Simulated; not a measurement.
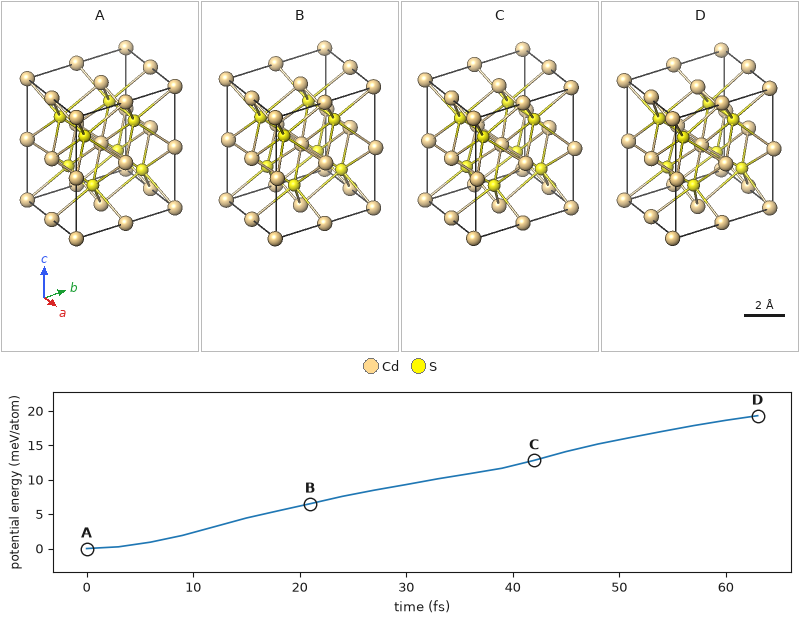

First-principles dynamics of a 16-atom cell of CdS (built on the NiAs type), of which 63 fs are on record. Frames (A at 0 fs, B at 21 fs, C at 42 fs, D at 63 fs) and the history of the run. The picture is a ball-and-stick view of the simulation cell, seen slightly off an axis. Bonds to atoms that aren't drawn are left out.

All numbers below come from DFT, PBEsol, plane waves, PAW. Set-up: plane-wave cutoff 420 eV; k-point mesh 3 × 3 × 3; Fermi-Dirac smearing 0.026 eV; Langevin thermostat and barostat (NPT); set temperature 300 K; time step 3 fs.

> What do the frames and curves show?

In the second half of the run the atoms are, in the root-mean-square, this far from where they began (common drift taken out): Cd 0.12 Å, S 0.10 Å. The run lasts only 63 fs, too short to tell vibration from diffusion. Over the second half the temperature averages 238 K (spread ±10 K). The potential energy is still drifting at the end, so the run hasn't reached equilibrium. The potential energy in the second half lies on average 14.9 meV per atom above the first frame. The mean pressure there is 1.4 GPa. The volume ends −4.4 % from the start. The conserved quantity stays between −0.0063 and 0.046 meV per atom of its start. A straight-line fit has a slope that amounts to +0.03 meV per atom over 63 fs (under 0.1 % of the mean kinetic energy), and the ripple about it is 0.5 % of the kinetic energy's fluctuation. With a drift under 2 % and a ripple under 7 %, the integration is accurate. The run was cut off by its time limit after 21 steps.

Time and hardware: the PBEsol dynamics run behind this (16 atoms in its input) was stopped at its time limit after 7.6 min of wall time on 4 threads of Arm Neoverse N1, with a peak memory of 1.6 GiB. Command: `dft run input.yaml --threads 4 --pin off --max-ram 3686MiB --backend cpu --events-out ev --progress --plain --runs-dir out`. The host was shared with other jobs. The program was a development build.
